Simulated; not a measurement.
**Geometry relaxation, with input and output: SnTe (part 1 of 2)**

- system: SnTe (Fm-3m, 2 atoms in the cell)
- method: DFT, PBE, PAW with the program's default frozen-core files, scalar-relativistic, no spin polarisation

The structure was built on a prototype by a generator; it need not be a known phase. Its volume is 0.86 times that of the source entry. It belongs to a series of runs on one base structure; here: rocksalt relaxed under pressure, PAW files.

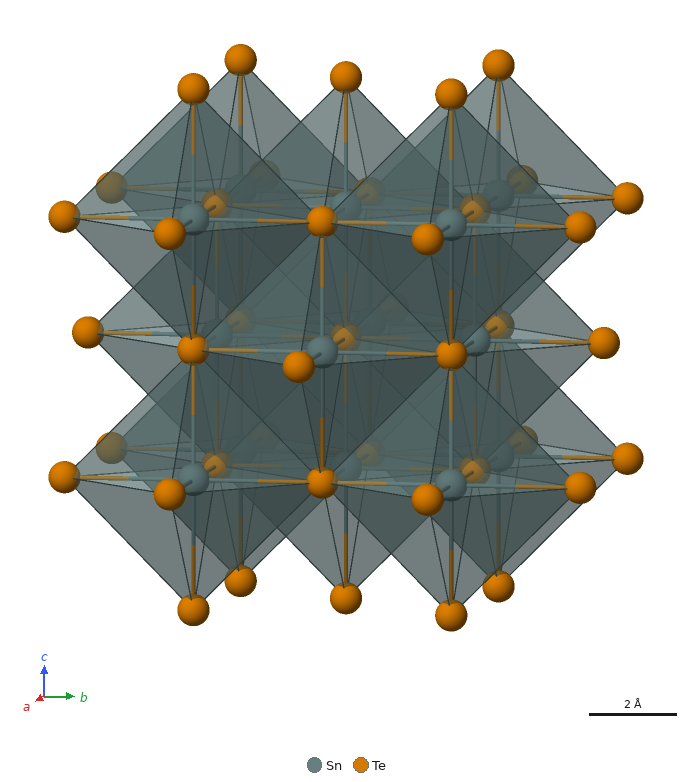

**Figure 1.** The input geometry (polyhedral view of the cell 4 times as large as that of the calculation, set on its symmetry axes, seen slightly off an axis; polyhedra are completed across the faces of the cell).

Results in brief:

```tsv
quantity	value
outcome	converged
space group (tolerance 0.01 Å)	Fm-3m (225)
electrons treated	30
free energy	−13004.5345 eV
Fermi energy	11.304 eV
pressure	8.50 GPa
final volume	56.60 Å³
largest force (length of the vector) at the end	under 0.001 eV/Å
final cell	a = 4.310 Å, b = 4.310 Å, c = 4.310 Å, α = 60.00°, β = 60.00°, γ = 60.00°
hardware	1 thread of Arm Neoverse V2, 112 GiB of memory available, shared host
wall time	17 s
peak memory	0.38 GiB
```

Remarks:

The cell was relaxed to the target pressure of the input; what is minimised is then the enthalpy E + pV.

Input file:
```yaml
crystal:
  lattice:
    - [0.0, 3.0469623222, 3.0469623222]
    - [3.0469623222, 0.0, 3.0469623222]
    - [3.0469623222, 3.0469623222, 0.0]
  atoms:
    - { symbol: Sn, position: [0.0, 0.0, 0.0] }
    - { symbol: Te, position: [0.5, 0.5, 0.5] }
kpoints:
  mp_grid: { grid: [12, 12, 12] }
scf:
  occupations: { method: fermi_dirac, width: 0.1 }
hamiltonian:
  xc: pbe
  pseudopotentials: { kind: paw }
output:
  forces: true
  stress: true
  eigenvalues: true
  write_density: true
  write_potential: true
  elf: true
  volumetric_format: npy
relax:
  f_tol: 0.005
  max_steps: 40
  cell: { p_target: 8.5, stress_tol: 0.03 }
```

Launch command:
```bash
dft run input.yaml --threads 1 --pin off --max-ram 3584MiB --backend cpu --events-out ev --progress --plain --runs-dir out
```

Log:
```
Engine: dft, aarch64-unknown-linux-gnu
Pseudopotentials: kind: paw
Pseudopotential: Sn, paw, valence charge 14, recommended cutoff 420 eV (normal), Sn.paw
Pseudopotential: Te, paw, valence charge 16, recommended cutoff 420 eV (normal), Te.paw
Functional definition: PBE
  parameter kappa = 0.804
  parameter beta = 0.06672455060314922
  exchange = pbe_x(kappa = kappa, mu = beta*pi^2/3)
  correlation = pbe_c(beta = beta)
Crystal: 2 atoms, lattice volume = 56.576 Å³
Basis set: ecut = 420 eV, 1067 PW (Γ), exchange–correlation on 60×60×60 points (8 copies of the dense FFT grid, shifted against one another)
Bands: 19, of which v1, the nominal top of the filled ones, is band 15 counted from 1 (14 counted from 0)
Symmetry: 48 space group operations
Space group: Fm-3m (ITA 225), of the structure as read, at distance tolerance 3.8e-5 Å
k-points: 72 of 1728
Non-local potential: Sn, projectors of the file, l = 0: 2, l = 1: 2, l = 2: 2, l = 3: 2
Non-local potential: Te, projectors of the file, l = 0: 2, l = 1: 2, l = 2: 2, l = 3: 2
PAW form: soft (Blöchl's): semilocal exchange-correlation on the pseudo side does not see the compensation charge
PAW one-centre angular grid: Sn, 590 points (default); XC on 64 Gauss nodes
PAW one-centre angular grid: Te, 590 points (default); XC on 64 Gauss nodes
Initial density: superposition of atomic densities (neutral atoms: chi_scale 0, normalization atom), corrected by the library's trained network
Initial wavefunctions: pseudopotential atomic-orbital guess
Functional: x = pbe(κ = 0.804, μ = 0.2195149727645171), c = pbe(β = 0.06672455060314922)
SCF iter   1: F=—  HF=-13004.534527 eV  |F-HF|=—  |Δ(HF+E_count)|=         —  Δρ=7.78e-4  dr2=3.71e-4  ethr=1.77e-3  ⟨swp⟩=5.9  Hψ=6961  notcnv=0
preconditioner: auto → none  [insulator: Δε(μ)=0.256 eV  Ē_g=17.238 eV  σ=0.100 eV  W_gap=0.53  n_scr=14 (ndim 8)  ℏωp=22.1 eV  f_vac=0.003  D(μ)=0.18/eV (n_scr^D=0)  ε∞_Penn≈2.6]
SCF iter   2: F=—  HF=-13004.533308 eV  |F-HF|=—  |Δ(HF+E_count)|=   1.22e-3  Δρ=5.60e-4  dr2=1.00e-4  ethr=1.24e-6  ⟨swp⟩=2.7  Hψ=3153  notcnv=0
SCF iter   3: F=—  HF=-13004.533297 eV  |F-HF|=—  |Δ(HF+E_count)|=   1.11e-5  Δρ=2.84e-4  dr2=2.55e-5  ethr=3.35e-7  ⟨swp⟩=2.6  Hψ=2573  notcnv=0
SCF iter   4: F=—  HF=-13004.533322 eV  |F-HF|=—  |Δ(HF+E_count)|=   2.45e-5  Δρ=7.28e-5  dr2=2.49e-6  ethr=8.50e-8  ⟨swp⟩=2.0  Hψ=2452  notcnv=0
SCF iter   5: F=—  HF=-13004.533320 eV  |F-HF|=—  |Δ(HF+E_count)|=   1.51e-6  Δρ=4.08e-5  dr2=6.92e-7  ethr=8.30e-9  ⟨swp⟩=2.1  Hψ=2299  notcnv=0
SCF iter   6: F=-13004.533320 eV  HF=-13004.533320 eV  |F-HF|=1.50e-8  |Δ(HF+E_count)|=   6.20e-7  Δρ=4.83e-6  dr2=9.67e-9  ethr=3.33e-10  ⟨swp⟩=7.7  Hψ=10115  notcnv=0
SCF 1 converged in 6 iterations: F = -13004.533320 eV  dr2 = 9.67e-9
  greatest PAW one-centre occupation: 0.998 electrons in one spin orbital (limit 2), on the Te atom at site 1 (counted from 0), in its partial waves of l = 2
relax step   1: F+E_penalty+E_count = -13004.53331964 eV  Δ(F+E_penalty+E_count) = +0.000e0 eV  max|allowed force component| = 2.298e-29 eV/Å  Δτ_max = 0.0000 Å  P = +8.530 GPa  Ω = 56.576 Å³  (6 SCF iters, dr2 threshold 1.00e-7 eV, accepted)
Crystal: 2 atoms, lattice volume = 56.624 Å³
Initial density: handed on by an earlier stage of this run
Initial wavefunctions: those handed on with the density
iter 1 solved again at ethr=5.09e-9 eV; its pass at ethr=3.10e-3 eV (dr2=1.53e-6 eV) is discarded
SCF iter   1: F=—  HF=-13004.535881 eV  |F-HF|=—  |Δ(HF+E_count)|=         —  Δρ=2.80e-5  dr2=8.02e-7  ethr=5.09e-9  ⟨swp⟩=3.0  Hψ=8385  notcnv=0
preconditioner: auto → none  [insulator: Δε(μ)=0.255 eV  Ē_g=17.237 eV  σ=0.100 eV  W_gap=0.53  n_scr=14 (ndim 8)  ℏωp=22.1 eV  f_vac=0.001  D(μ)=0.18/eV (n_scr^D=0)  ε∞_Penn≈2.6]
SCF iter   2: F=—  HF=-13004.535881 eV  |F-HF|=—  |Δ(HF+E_count)|=   1.14e-7  Δρ=1.36e-5  dr2=1.75e-7  ethr=2.67e-9  ⟨swp⟩=1.5  Hψ=1409  notcnv=0
iter 3 did not close the SCF: its close was put off for the readings that it lacked (scf_convergence_deferred on its scf_iter line)
SCF iter   3: F=-13004.535881 eV  HF=-13004.535881 eV  |F-HF|=5.42e-10  |Δ(HF+E_count)|=   1.59e-8  Δρ=1.43e-6  dr2=4.96e-10  ethr=5.84e-10  ⟨swp⟩=2.0  Hψ=1650  notcnv=0
iter 4 did not close the SCF: its close was put off for the readings that it lacked (scf_convergence_deferred on its scf_iter line)
SCF iter   4: F=-13004.535881 eV  HF=-13004.535881 eV  |F-HF|=9.46e-11  |Δ(HF+E_count)|=  9.79e-10  Δρ=4.95e-7  dr2=4.82e-11  ethr=1.65e-12  ⟨swp⟩=2.0  Hψ=2490  notcnv=0
iter 5 did not close the SCF: its close was put off for the readings that it lacked (scf_convergence_deferred on its scf_iter line)
SCF iter   5: F=-13004.535881 eV  HF=-13004.535881 eV  |F-HF|=0.00e0  |Δ(HF+E_count)|=  1.09e-10  Δρ=7.66e-8  dr2=2.49e-12  ethr=1.00e-12  ⟨swp⟩=2.2  Hψ=1620  notcnv=0
SCF iter   6: F=-13004.535881 eV  HF=-13004.535881 eV  |F-HF|=5.46e-12  |Δ(HF+E_count)|=  3.64e-12  Δρ=1.28e-8  dr2=1.07e-13  ethr=1.00e-12  ⟨swp⟩=4.6  Hψ=5688  notcnv=0
SCF 2 converged in 6 iterations: F = -13004.535881 eV  dr2 = 1.07e-13
relax step   2: F+E_penalty+E_count = -13004.53588114 eV  Δ(F+E_penalty+E_count) = -2.562e-3 eV  max|allowed force component| = 1.223e-29 eV/Å  Δτ_max = 0.0000 Å  P = +8.466 GPa  Ω = 56.624 Å³  energy of the carried Pulay correction = -1.105e-5 eV  (6 SCF iters, rejected (line search))
Crystal: 2 atoms, lattice volume = 56.599 Å³
iter 1 solved again at ethr=1.39e-9 eV; its pass at ethr=3.10e-3 eV (dr2=4.16e-7 eV) is discarded
SCF iter   1: F=—  HF=-13004.534534 eV  |F-HF|=—  |Δ(HF+E_count)|=         —  Δρ=1.40e-5  dr2=2.00e-7  ethr=1.39e-9  ⟨swp⟩=3.0  Hψ=8384  notcnv=0
preconditioner: auto → none  [insulator: Δε(μ)=0.254 eV  Ē_g=17.239 eV  σ=0.100 eV  W_gap=0.53  n_scr=14 (ndim 8)  ℏωp=22.1 eV  f_vac=0.001  D(μ)=0.18/eV (n_scr^D=0)  ε∞_Penn≈2.6]
SCF iter   2: F=—  HF=-13004.534534 eV  |F-HF|=—  |Δ(HF+E_count)|=   2.29e-7  Δρ=6.91e-6  dr2=4.50e-8  ethr=6.68e-10  ⟨swp⟩=1.4  Hψ=1398  notcnv=0
SCF iter   3: F=—  HF=-13004.534534 eV  |F-HF|=—  |Δ(HF+E_count)|=   4.62e-9  Δρ=6.23e-7  dr2=7.24e-11  ethr=1.50e-10  ⟨swp⟩=2.0  Hψ=1650  notcnv=0
iter 4 did not close the SCF: its close was put off for the readings that it lacked (scf_convergence_deferred on its scf_iter line)
SCF iter   4: F=-13004.534534 eV  HF=-13004.534534 eV  |F-HF|=9.09e-12  |Δ(HF+E_count)|=  2.64e-10  Δρ=1.64e-7  dr2=6.54e-12  ethr=1.00e-12  ⟨swp⟩=2.3  Hψ=2222  notcnv=0
iter 5 did not close the SCF: its close was put off for the readings that it lacked (scf_convergence_deferred on its scf_iter line)
SCF iter   5: F=-13004.534534 eV  HF=-13004.534534 eV  |F-HF|=1.82e-12  |Δ(HF+E_count)|=  1.46e-11  Δρ=2.66e-8  dr2=8.63e-13  ethr=1.00e-12  ⟨swp⟩=1.0  Hψ=1368  notcnv=0
iter 6 did not close the SCF: its close was put off for the readings that it lacked (scf_convergence_deferred on its scf_iter line)
SCF iter   6: F=-13004.534534 eV  HF=-13004.534534 eV  |F-HF|=3.64e-12  |Δ(HF+E_count)|=  1.82e-12  Δρ=3.95e-9  dr2=3.85e-15  ethr=1.00e-12  ⟨swp⟩=1.0  Hψ=1368  notcnv=0
iter 7 did not close the SCF: its close was put off for the readings that it lacked (scf_convergence_deferred on its scf_iter line)
SCF iter   7: F=-13004.534534 eV  HF=-13004.534534 eV  |F-HF|=5.46e-12  |Δ(HF+E_count)|=  1.82e-12  Δρ=1.24e-9  dr2=4.16e-16  ethr=1.00e-12  ⟨swp⟩=1.0  Hψ=1368  notcnv=0
SCF iter   8: F=-13004.534534 eV  HF=-13004.534534 eV  |F-HF|=3.64e-12  |Δ(HF+E_count)|=  1.82e-12  Δρ=2.05e-10  dr2=1.42e-17  ethr=1.00e-12  ⟨swp⟩=3.0  Hψ=4268  notcnv=0
SCF 3 converged in 8 iterations: F = -13004.534534 eV  dr2 = 1.42e-17
relax step   3: F+E_penalty+E_count = -13004.53453390 eV  Δ(F+E_penalty+E_count) = -1.214e-3 eV  max|allowed force component| = 7.100e-30 eV/Å  Δτ_max = 0.0000 Å  P = +8.500 GPa  Ω = 56.599 Å³  energy of the carried Pulay correction = -5.227e-6 eV  (8 SCF iters, accepted)
Initial wavefunctions: pseudopotential atomic-orbital guess (no wavefunctions were taken with the density)
iter 1 solved again at ethr=1.92e-7 eV; its pass at ethr=3.10e-3 eV (dr2=5.76e-5 eV) is discarded
SCF iter   1: F=—  HF=-13004.534539 eV  |F-HF|=—  |Δ(HF+E_count)|=         —  Δρ=6.86e-7  dr2=1.16e-10  ethr=1.92e-7  ⟨swp⟩=3.1  Hψ=10787  notcnv=0
eigensolver tolerance schedule: the retry pair's looser diagonalisation over-reported the residual by 497405.80 of it (diagonalisation noise at an unbounded share of the residual, at the tolerance the schedule requests for it); recorded, not acted on — ethr = c·dr2/N_el stays at c = 1.0e-1
SCF iter   2: F=—  HF=-13004.534540 eV  |F-HF|=—  |Δ(HF+E_count)|=   1.63e-6  Δρ=2.98e-7  dr2=3.85e-11  ethr=1.00e-12  ⟨swp⟩=4.0  Hψ=3808  notcnv=0
SCF iter   3: F=—  HF=-13004.534540 eV  |F-HF|=—  |Δ(HF+E_count)|=  1.82e-12  Δρ=1.77e-7  dr2=9.98e-12  ethr=1.00e-12  ⟨swp⟩=1.0  Hψ=1368  notcnv=0
iter 4 did not close the SCF: its close was put off for the readings that it lacked (scf_convergence_deferred on its scf_iter line)
SCF iter   4: F=-13004.534540 eV  HF=-13004.534540 eV  |F-HF|=3.64e-12  |Δ(HF+E_count)|=  1.09e-11  Δρ=1.69e-8  dr2=7.71e-14  ethr=1.00e-12  ⟨swp⟩=1.0  Hψ=1368  notcnv=0
iter 5 did not close the SCF: its close was put off for the readings that it lacked (scf_convergence_deferred on its scf_iter line)
SCF iter   5: F=-13004.534540 eV  HF=-13004.534540 eV  |F-HF|=3.64e-12  |Δ(HF+E_count)|=  3.64e-12  Δρ=6.56e-9  dr2=3.69e-14  ethr=1.00e-12  ⟨swp⟩=1.0  Hψ=1368  notcnv=0
iter 6 did not close the SCF: its close was put off for the readings that it lacked (scf_convergence_deferred on its scf_iter line)
SCF iter   6: F=-13004.534540 eV  HF=-13004.534540 eV  |F-HF|=1.82e-12  |Δ(HF+E_count)|=  1.82e-12  Δρ=1.53e-9  dr2=2.46e-15  ethr=1.00e-12  ⟨swp⟩=1.0  Hψ=1368  notcnv=0
iter 7 did not close the SCF: its close was put off for the readings that it lacked (scf_convergence_deferred on its scf_iter line)
SCF iter   7: F=-13004.534540 eV  HF=-13004.534540 eV  |F-HF|=1.82e-12  |Δ(HF+E_count)|=  1.82e-12  Δρ=2.77e-10  dr2=2.43e-17  ethr=1.00e-12  ⟨swp⟩=1.0  Hψ=1368  notcnv=0
SCF iter   8: F=-13004.534540 eV  HF=-13004.534540 eV  |F-HF|=1.82e-12  |Δ(HF+E_count)|=  1.82e-12  Δρ=2.17e-10  dr2=4.57e-17  ethr=1.00e-12  ⟨swp⟩=2.3  Hψ=3444  notcnv=0
SCF 4 converged in 8 iterations: F = -13004.534540 eV  dr2 = 4.57e-17
relax step   4: F+E_penalty+E_count = -13004.53454024 eV  Δ(F+E_penalty+E_count) = -6.337e-6 eV  max|allowed force component| = 1.282e-29 eV/Å  Δτ_max = 0.0000 Å  P = +8.500 GPa  Ω = 56.599 Å³  stress off target by 3.64e-5 GPa  SCF on the basis re-selected at this cell (its energy is not comparable with the rows above)  (8 SCF iters)
```

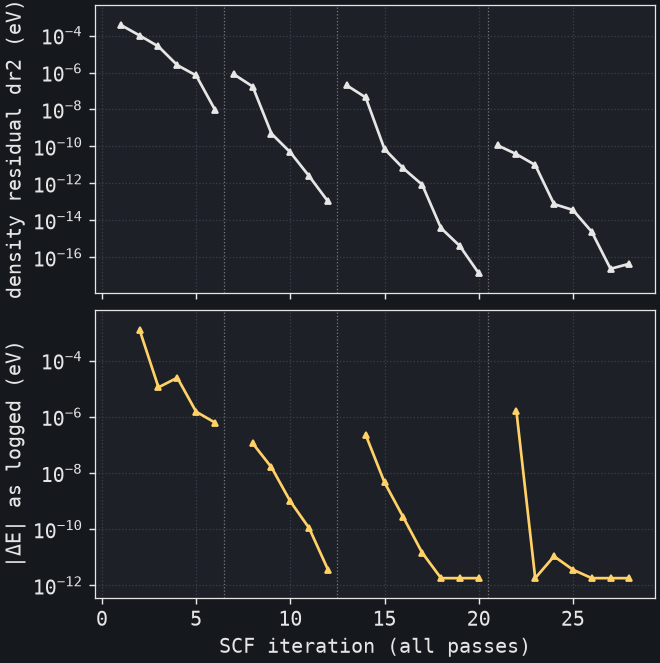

**Figure 2.** Convergence of the self-consistent field: density residual dr2 and size of the energy change against the SCF iteration. The dotted lines part the SCF passes of the relaxation: geometry steps, rejected trials and re-solves on a re-selected basis. The passes take 6, 6, 8 and 8 iterations.
